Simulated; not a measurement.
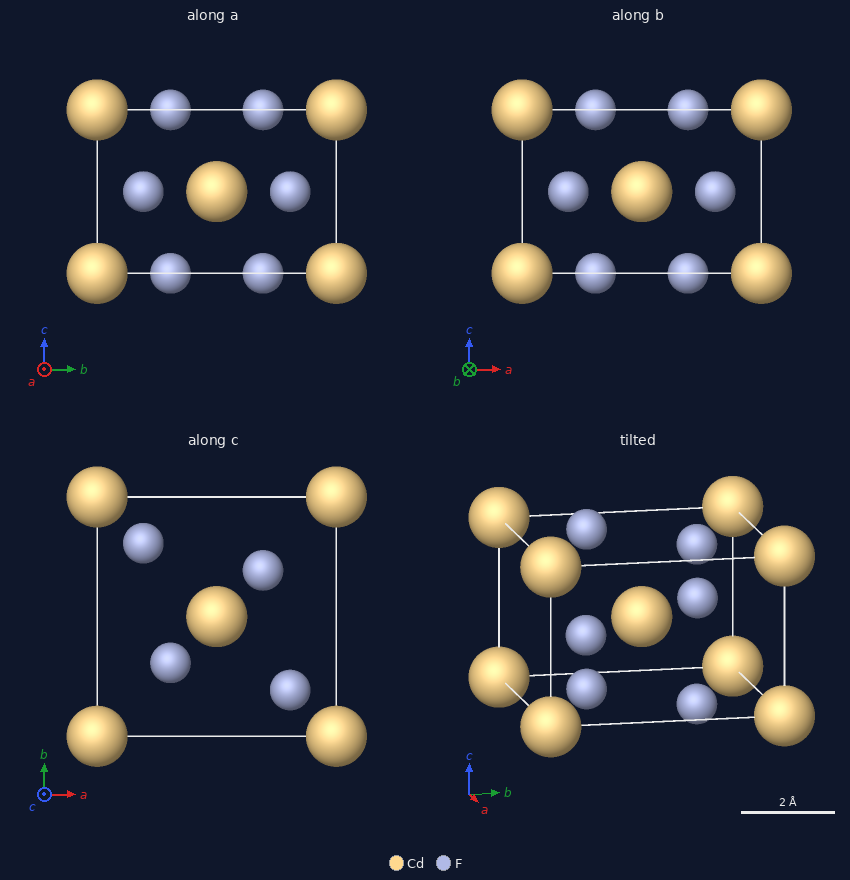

View along the a axis, along the b axis, along the c axis and slightly off an axis, drawn as a spheres-only model. Atoms at the boundary of the conventional unit cell (the box) are drawn once for each face, edge or corner they touch.

Lattice parameters: a = 5.201 Å, b = 5.201 Å, c = 3.552 Å, α = 90.00°, β = 90.00°, γ = 90.00°.

Q: Record the structure as a table of Wyckoff sites, with free fractional coordinates to two decimals.

A: Space group P4_2/mnm (No. 136).
```csv
atom,site,x,y,z
Cd,2a,0.00,0.00,0.00
F,4f,0.31,0.31,0.00
```

The initial geometry was a generated cell, made by putting these elements into a known structure type (the compound may or may not exist in this form). A relaxation with DFT, PAW plane waves, PBE gave the geometry drawn.

Run time: the run behind this (6 atoms in its input) took 51 s of wall time on 2 threads of Arm Neoverse V2, with a peak memory of 0.45 GiB. The host was shared with other jobs. The program was a development build.
